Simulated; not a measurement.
System: ZnO, space group P3_221 (No. 154) (cell built by us, not taken from a database).

Structure:
```yaml
crystal:
  lattice:
    - [5.15664, 0.00000, 0.00000]
    - [-2.57832, 4.46578, 0.00000]
    - [0.00000, 0.00000, 3.10823]
  atoms:
    - { symbol: Zn, position: [0.62788, 0.00000, 0.66667] }
    - { symbol: Zn, position: [0.00000, 0.62788, 0.33333] }
    - { symbol: Zn, position: [0.37212, 0.37212, 0.00000] }
    - { symbol: O, position: [0.36952, 0.00000, 0.16667] }
    - { symbol: O, position: [0.00000, 0.36952, 0.83333] }
    - { symbol: O, position: [0.63048, 0.63048, 0.50000] }
```

Computed with an electronic-structure code: harmonic phonon frequencies at the irreducible points of a q mesh with atoms at rest in the given cell, q in fractions of the reciprocal cell vectors, no long-range term at q = 0, imaginary frequencies are negative, the first points where there are many; plane waves with PAW datasets. Level: PBE, no spin polarisation.

wave cutoff 420 eV; k mesh 6×6×10; occupations fixed; pressure 0 GPa; phonon method linear response; q mesh 2×2×2.

Describe the result: the phonon frequencies at several wave vectors (in fractions of the reciprocal vectors of the given cell).

No frequency is imaginary, so the structure is stable to these displacements at the wave vectors computed. The highest mode among the wave vectors computed lies at 558.0 cm⁻¹, at (0 0 0) (at the zone centre itself the field of polar modes is left out).

```csv
at,frequency (cm⁻¹)
(0 0 0),0.0
(0 0 0),0.0
(0 0 0),0.0
(0 0 0),94.1
(0 0 0),94.1
(0 0 0),140.2
(0 0 0),176.1
(0 0 0),237.5
(0 0 0),237.5
(0 0 0),289.8
(0 0 0),326.1
(0 0 0),326.1
(0 0 0),368.6
(0 0 0),368.6
(0 0 0),413.2
(0 0 0),497.6
(0 0 0),497.6
(0 0 0),558.0
(0 0 -0.5),119.2
(0 0 -0.5),119.2
(0 0 -0.5),123.9
(0 0 -0.5),153.4
(0 0 -0.5),153.8
(0 0 -0.5),153.8
(0 0 -0.5),170.8
(0 0 -0.5),225.5
(0 0 -0.5),225.5
(0 0 -0.5),371.4
(0 0 -0.5),371.4
(0 0 -0.5),392.2
(0 0 -0.5),413.7
(0 0 -0.5),428.3
(0 0 -0.5),428.3
(0 0 -0.5),463.3
(0 0 -0.5),544.1
(0 0 -0.5),544.1
(0 -0.5 0),69.1
(0 -0.5 0),71.5
(0 -0.5 0),86.8
(0 -0.5 0),103.2
(0 -0.5 0),107.2
(0 -0.5 0),119.6
(0 -0.5 0),186.4
(0 -0.5 0),201.6
(0 -0.5 0),251.6
(0 -0.5 0),296.0
(0 -0.5 0),301.1
(0 -0.5 0),321.8
(0 -0.5 0),380.4
(0 -0.5 0),410.8
(0 -0.5 0),470.1
(0 -0.5 0),491.7
(0 -0.5 0),551.7
(0 -0.5 0),554.8
(0 -0.5 -0.5),95.7
(0 -0.5 -0.5),103.3
(0 -0.5 -0.5),113.1
(0 -0.5 -0.5),114.9
(0 -0.5 -0.5),148.1
(0 -0.5 -0.5),154.9
```
(the first 60 of 72 rows)

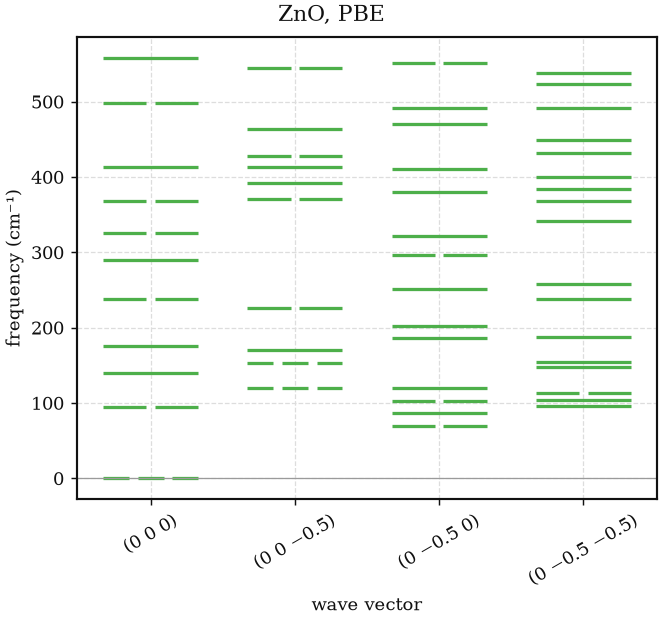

Imaginary frequencies are drawn as negative.

Caveats: response not fully shown to be converged on the k mesh; vibrations at or below zero.

Cost: the PBE phonon run behind this needed 41 min of wall time on one thread of Arm Neoverse V1, with a peak memory of 2 GiB. The command was `dft run input.yaml --threads 1 --pin off --max-ram 2560MiB --backend cpu --events-out ev --progress --plain --runs-dir out`. The host was shared with other jobs. The program was a development build.
